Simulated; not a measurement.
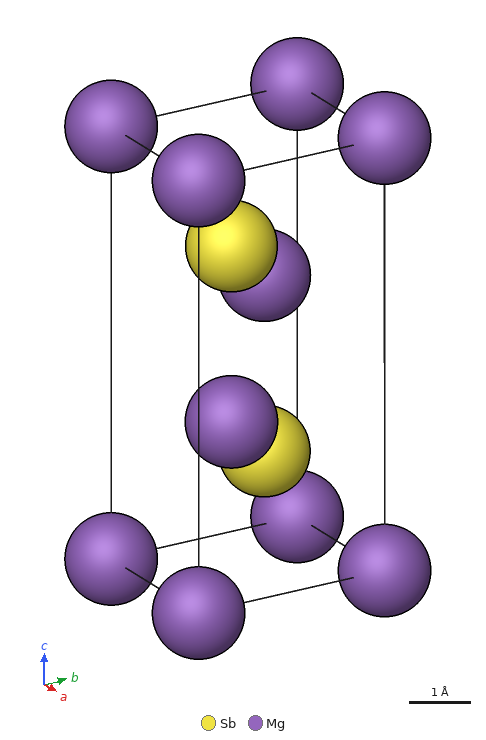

The figure gives a spheres-only picture of the atoms, viewed slightly off an axis. One conventional unit cell is outlined, and atoms on its boundary appear in each equivalent place.

Mg3Sb2, space group P-3m1 (No. 164), a = 4.596 Å, b = 4.596 Å, c = 7.271 Å, α = 90.00°, β = 90.00°, γ = 120.00°. The structure was taken from a structure type known for this compound. Earlier steps of the study, as a rule a relaxation of our own, may have changed the cell and positions, so they can lie some per cent off the listed ones. The program was used for an electronic-structure calculation on it.

This one geometry was computed with an electronic-structure code (DFT, plane waves, PAW) at five levels of theory: r2SCAN, PBE with spin-orbit coupling, LDA, HSE06 and PBEsol.

Which level gives the highest pressure at this volume, and what does that say about its equilibrium volume?

Answer. Highest: PBE with spin-orbit coupling (0.0 GPa), which points to the largest equilibrium volume. Lowest, with the smallest volume: LDA (-2.8 GPa). Levels within 0.5 GPa of each other can't be told apart.

How does the band gap change with the level of theory?

Answer. PBE with spin-orbit coupling: a gap of 0.13 eV on the k-mesh; LDA: a gap of 0.19 eV on the k-mesh; PBEsol: a gap of 0.25 eV on the k-mesh; HSE06: a gap of 0.68 eV on the k-mesh; r2SCAN: a gap of 0.68 eV on the k-mesh.

Collect the results in a table.

Answer.
| level | cutoff (eV) | k-mesh of the run's cell | gap (eV) | pressure (GPa) |
| --- | --- | --- | --- | --- |
| r2SCAN | 500 | 8×8×4 | 0.68 | -0.9 |
| PBE with spin-orbit coupling | 420 | 8×8×4 | 0.13 | 0.0 |
| LDA | 420 | 8×8×4 | 0.19 | -2.8 |
| HSE06 | 420 | 6×6×4 | 0.68 | -1.0 |
| PBEsol | 420 | 8×8×4 | 0.25 | -1.4 |

Gaps are taken on the k-mesh, the band path or extra points of each run.

Wall time of the runs with 5 atoms in the input: LDA single point, 2.3 s; PBEsol single point, 2.3 s; r2SCAN single point, 5.1 s; PBE single point with spin-orbit coupling, 18 s; HSE06 single point, 45 s. They ran on 4 threads of Arm Neoverse V2. Launch command: `dft run input.yaml --threads 4 --pin off --max-ram 7168MiB --backend cpu --events-out ev --progress --plain --runs-dir out`. The times give a sense of scale, and aren't a controlled comparison. The hosts were shared, and the program was a development build.
